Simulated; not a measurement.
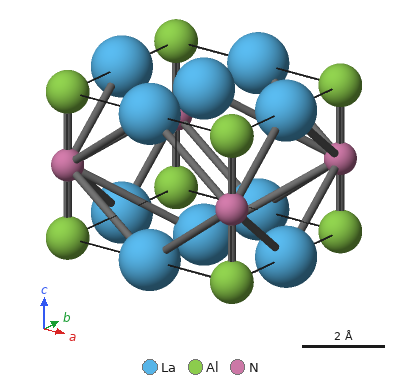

Drawn in the ball-and-stick manner and seen slightly off an axis. The frame is the conventional unit cell; atoms at its boundary are shown with their periodic copies. Cell: a = 6.70 Å, b = 6.70 Å, c = 3.64 Å, α = 90.00°, β = 90.00°, γ = 120.00°.

Provenance: a random cell made by a generator, so it need not be a real form of the compound. Earlier steps of the study may have refined or changed the cell and positions. It was run through an electronic-structure code as a DFT input.

What structure is drawn here?

The formula is La3AlN. The symmetry is that of P6/mmm (No. 191), on a primitive hexagonal lattice. The cell has 5 atoms, namely 3 La, 1 Al, 1 N.

Level of theory and settings: DFT PBE, scalar-relativistic, plane waves, PAW, plane waves up to 420 eV, k-points on a 6×6×10 grid, Gaussian smearing of 0.1 eV, no spin polarisation.

What is the electronic character?

No gap: in this calculation bands cross the Fermi level.

How are the electrons shared out in a Bader analysis?

La +0.26 e; Al +1.23 e; N -2.01 e.

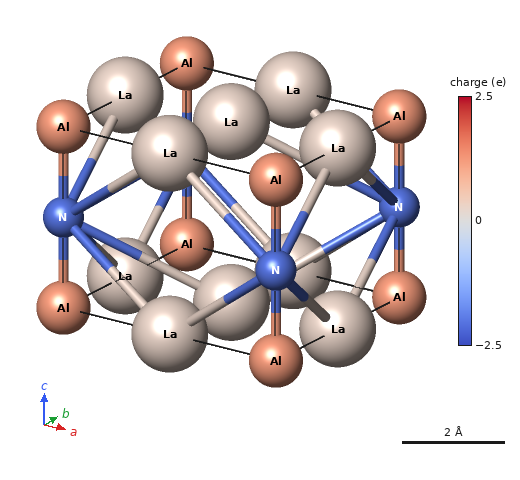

The atoms coloured by those charges. The run's cell of 5 atoms is drawn.

Do the forces and the stress vanish for this geometry?

Yes. All forces vanish to within 0.01 eV/Å. The pressure is 0.0 GPa, close to zero.

Run time: the PBE single point behind this (5 atoms in its input) took 2.9 min on one thread of Intel Xeon at 2.5 GHz (Skylake/Cascade Lake), with a peak memory of 0.63 GiB. Launch command: `dft run input.yaml --threads 1 --pin off --max-ram 2560MiB --backend cpu --events-out ev --progress --plain --runs-dir out`. The host was shared, and the program was a development build.
